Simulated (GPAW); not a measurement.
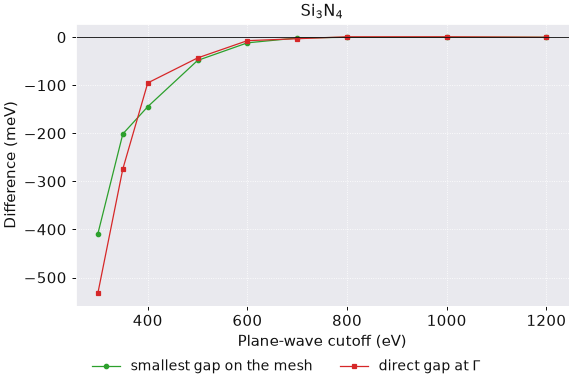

Gaps of Si3N4, space group P-43m, 7 atoms in the cell (cubic a = 4.131 Å) as the plane-wave cutoff is raised, all else fixed. The plot shows differences from the last run. Method: PBE, GPAW PAW data sets (gpaw-data 1.2.1), no spin polarisation, no spin-orbit coupling, 5×5×5 k mesh, Fermi-Dirac smearing of 0.05 eV (GPAW 26.7.0).

Question: How well are these gaps converged with the plane-wave cutoff?

Answer: The smallest gap on the mesh starts −408 meV from the last run and stays within 10 meV of it from 700 eV on. The direct gap at Γ starts −532 meV from the last run and stays within 10 meV of it from 600 eV on.

| plane-wave cutoff | smallest gap on the mesh (eV) | direct gap at Γ (eV) |
| --- | --- | --- |
| 300 eV | 2.348 | 2.384 |
| 350 eV | 2.555 | 2.642 |
| 400 eV | 2.612 | 2.821 |
| 500 eV | 2.708 | 2.873 |
| 600 eV | 2.745 | 2.909 |
| 700 eV | 2.755 | 2.913 |
| 800 eV | 2.757 | 2.917 |
| 1000 eV | 2.757 | 2.917 |
| 1200 eV | 2.757 | 2.916 |

LDA, GGA and most meta-GGA functionals understate gaps. The usual form of Si3N4 is hexagonal (α or β).

Time and hardware: 9 timed runs behind this needed 5 to 23 s of wall time each (median 8.6 s), on one thread of Intel Xeon 6975P-C (Granite Rapids). The hosts were shared, so the times are rough.
